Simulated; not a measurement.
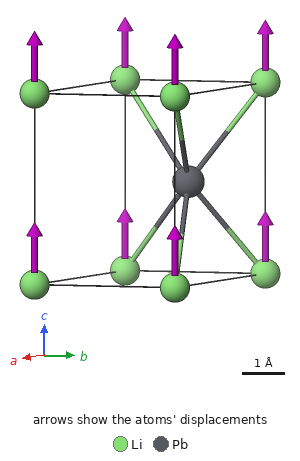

One vibrational mode of crystalline LiPb (a generated structure) at the zone centre. The purple arrows give the relative displacements of the atoms. A ball-and-stick model of the cell of the calculation, seen from a free direction.

Computed with DFT PBE, scalar-relativistic, plane waves, PAW. Settings: plane-wave cutoff 420 eV; k-point mesh 18 × 18 × 12; occupations fermi dirac; smearing width 0.15 eV; no spin polarisation.

The frequencies depend somewhat on the k-mesh and the smearing.

> Give the symmetry, activity and frequency of this mode.

This is the A₂″ mode at 9.7 THz, the highest optical level, infrared-active by symmetry. The Pb atoms hardly move; the Li sublattice moves as a whole against them, along c; the kinetic energy is shared as Li 97 %, Pb 3 %. In this calculation the crystal has no gap, so free carriers would screen its infrared response.

Run time: the PBE phonon run behind this took 3 min (wall time) on one thread of Arm Neoverse V1, with a peak memory of 1.3 GiB. The host was shared, so the time is rough. The program was a development build.
